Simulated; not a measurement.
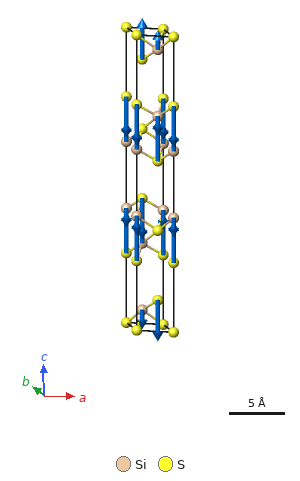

A relaxation of crystalline Si2S3 (built on the tetradymite_166 type). The starting structure is drawn; blue arrows show the displacements (the part carried along by the change of the cell is left out), magnified 100 times.

The picture is a ball-and-stick view of the conventional cell (3 times the calculation's cell), seen slightly off an axis. Lengths and directions refer to the drawn axes.

Case: tetradymite type (R-3m, No. 166).

The calculation used DFT PBE, scalar-relativistic, plane waves, PAW. Settings: plane-wave cutoff 420 eV; k-point mesh 12 × 12 × 12; occupations gaussian; smearing width 0.1 eV; no spin polarisation; cell and atoms relaxed; force threshold 0.01 eV/Å; at most 80 steps.

What did the optimiser do to the structure, and how much energy did it gain?

The largest moves relative to the cell, 0.039 Å, are those of S atoms. By element the largest moves are S 0.039 Å, Si 0.018 Å. The drawn cell changes as follows: a = b 3.467 → 3.435 Å (−0.9 %), c 27.540 → 28.599 Å (+3.8 %); the volume changes by +2.0 %. Among the contacts that change: S–Si 2.488 → 2.496 Å. The space group stays R-3m (No. 166). The energy falls by 3.2 meV per atom in 6 accepted moves (7 points after the start). Largest force component: 0.1 eV/Å at the start, 0.00049 eV/Å at the end. Pressure: 0.06 GPa at the start and 0.01 GPa at the end. At 1 point the geometry stayed and the basis and grid were re-selected for the new cell (energy shift of 0.1 meV per atom at most each time). The run took 2.3 min on 1 thread of Arm Neoverse V2 (shared host), peak memory 0.55 GiB.

Limits of the set-up: without a dispersion correction the spacing of layers or molecules that only dispersion holds together is unreliable.
